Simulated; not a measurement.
RbBH4

The calculation's input:

```
crystal:
  lattice:
    - [-2.543265628, 2.543265628, 3.630225624]
    - [2.543265628, -2.543265628, 3.630225624]
    - [2.543265628, 2.543265628, -3.630225624]
  atoms:
    - { symbol: Rb, position: [0.25, 0.75, 0.5] }
    - { symbol: B, position: [0.0, 0.0, 0.0] }
    - { symbol: H, position: [0.2945204195, 0.0975274461, 0.1969987431] }
    - { symbol: H, position: [0.9024725539, 0.099471297, 1.1969929734] }
    - { symbol: H, position: [0.900528703, 1.0975216764, 0.8030012569] }
    - { symbol: H, position: [-0.0975216764, 0.7054795805, -0.1969929734] }
kpoints:
  mp_grid: { grid: [8, 8, 8] }
  band_path:
    path:
      - [0.0, 0.0, 0.0]
      - [0.0, 0.0, 0.5]
      - [0.25, 0.25, 0.25]
      - [0.0, 0.5, 0.0]
      - [0.5, 0.5, -0.5]
      - [0.3727032926, 0.6272967074, -0.3727032926]
      - [-0.3727032926, 0.3727032926, 0.3727032926]
      - [-0.2454065851, 0.2454065851, 0.5]
      - [0.5, 0.5, -0.2454065851]
    npoints: 1
hamiltonian:
  xc: r2scan
  dispersion: rvv10
scf:
  occupations: { method: fermi_dirac, width: 0.03 }
  n_extra_bands: 5
output:
  forces: true
  stress: true
  eigenvalues: true
  write_density: true
  write_potential: true
  elf: true
  volumetric_format: npy
```

Run with:

```sh
dft run input.yaml --threads 2 --pin off --max-ram 2211MiB --backend cpu --events-out ev --progress --plain --runs-dir out
```

Below, planes, directions and counts refer to the conventional cell (a = 5.09 Å, b = 5.09 Å, c = 7.26 Å, α = 90.00°, β = 90.00°, γ = 90.00°).

Space group I-4m2; a cell that goes back to a database of computed crystals (as listed there, or changed since), not necessarily the ambient phase; started from the BPO4-82 prototype, which need not be the ambient phase.

These are results of DFT, r2SCAN+rVV10, plane waves, PAW, not measurements.

### What can the converged valence pseudo-density and electron localisation function tell about the bonding?

B–H (1.23 Å): ρ at the midpoint is about 1.1 e/Å³; the ELF climbs to about 1 towards the hydrogen, as it does in any bond to H (a covalent bond by its length).
Rb–H (2.96 Å): ρ at the midpoint is about 0.08 e/Å³; the ELF climbs to about 1 towards the hydrogen.

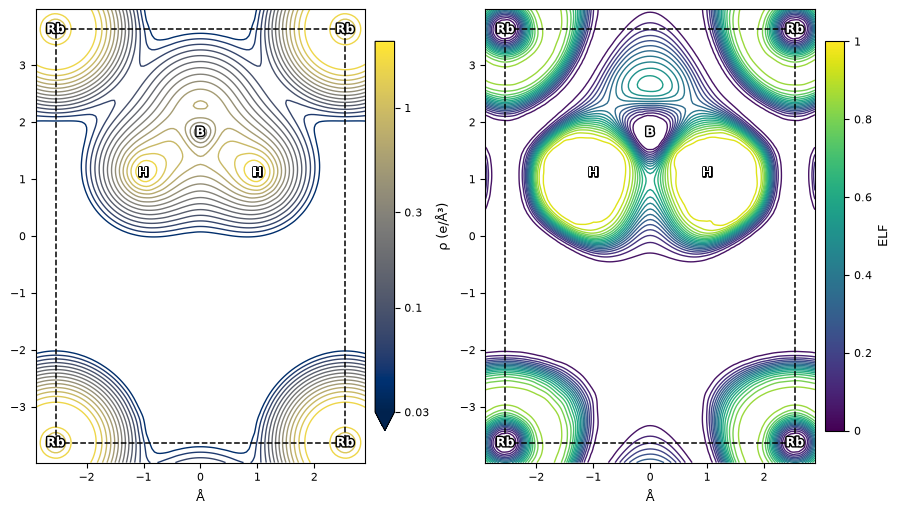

Computed valence pseudo-density and electron localisation function on the (010) plane of the conventional cell, in this order. 

The r2SCAN+rVV10 single point behind this (6 atoms in its input) took 13 s on 2 threads of Intel Xeon Platinum 8488C (Sapphire Rapids), with a peak memory of 0.88 GiB. The host was shared, and the program was a development build.
